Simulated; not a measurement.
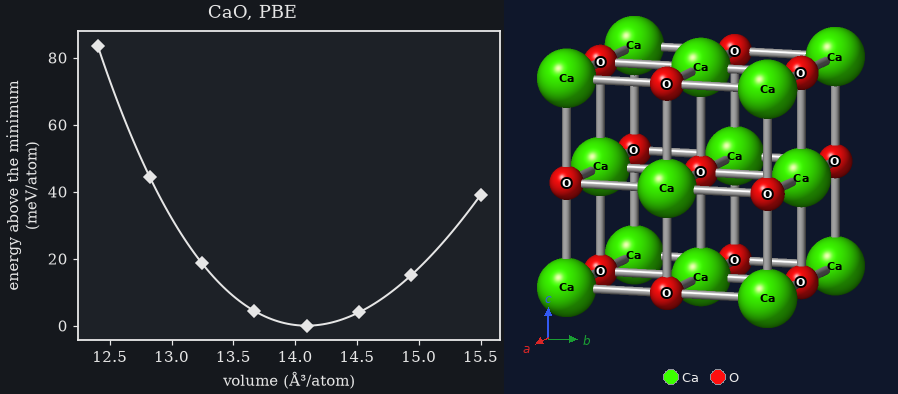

The picture above shows the energy above the minimum against volume for CaO, space group Fm-3m (No. 225) (cell built by us, not taken from a database). The conventional cell is drawn beside the plot.

Starting cell:
```cif
data_structure
_symmetry_space_group_name_H-M 'P 1'
_symmetry_Int_Tables_number 1
_cell_length_a 3.4160
_cell_length_b 3.4160
_cell_length_c 3.4160
_cell_angle_alpha 60.000
_cell_angle_beta 60.000
_cell_angle_gamma 60.000
_cell_volume 28.19
loop_
_atom_site_label
_atom_site_type_symbol
_atom_site_fract_x
_atom_site_fract_y
_atom_site_fract_z
_atom_site_occupancy
Ca1 Ca 0.00000 0.00000 0.00000 1
O1 O 0.50000 0.50000 0.50000 1
```

Method: third-order Birch-Murnaghan fit to density functional energies at scaled volumes of the given relaxed cell, shape and atoms relaxed at each volume (as far as symmetry leaves them free); energies count from the fitted minimum; plane waves with PAW datasets, Γ-centred k mesh. Level: PBE, no spin polarisation.

```tsv
setting	value
wave cutoff	420 eV
k mesh	8×8×8
occupations	Gaussian
smearing width	0.02 eV
```

From this curve and the settings, what does the calculation give for the pressure and gap on the k mesh at the same points?

The pressure falls from 17.78 GPa at volume 12.402 Å³/atom to −8.18 GPa at 15.503 Å³/atom, and changes sign near 14.09 Å³/atom. The gap on the k mesh stays open and runs from 3.595 eV at volume 12.402 Å³/atom to 3.653 eV at 15.503 Å³/atom, with its largest value, 3.660 eV, at 14.516 Å³/atom.

```tsv
volume (Å³/atom)	pressure (GPa)	gap on the k mesh (eV)
12.402	17.78	3.595
12.825	12.19	3.620
13.248	7.45	3.638
13.671	3.42	3.651
14.093	-0.01	3.658
14.516	-2.93	3.660
14.939	-5.42	3.659
15.503	-8.18	3.653
```

Wall-clock times with 2 atoms in the input, where recorded: PBE single point (7 runs), 0.73 to 0.78 s each; PBE cell relaxation, 3.2 s. They ran on one thread of Arm Neoverse V1. Launch command: `dft run input.yaml --threads 1 --pin off --max-ram 2048MiB --backend cpu --events-out ev --progress --plain --runs-dir out`. Each time covers all that its run computed. The hosts were shared with other jobs. The program was a development build.
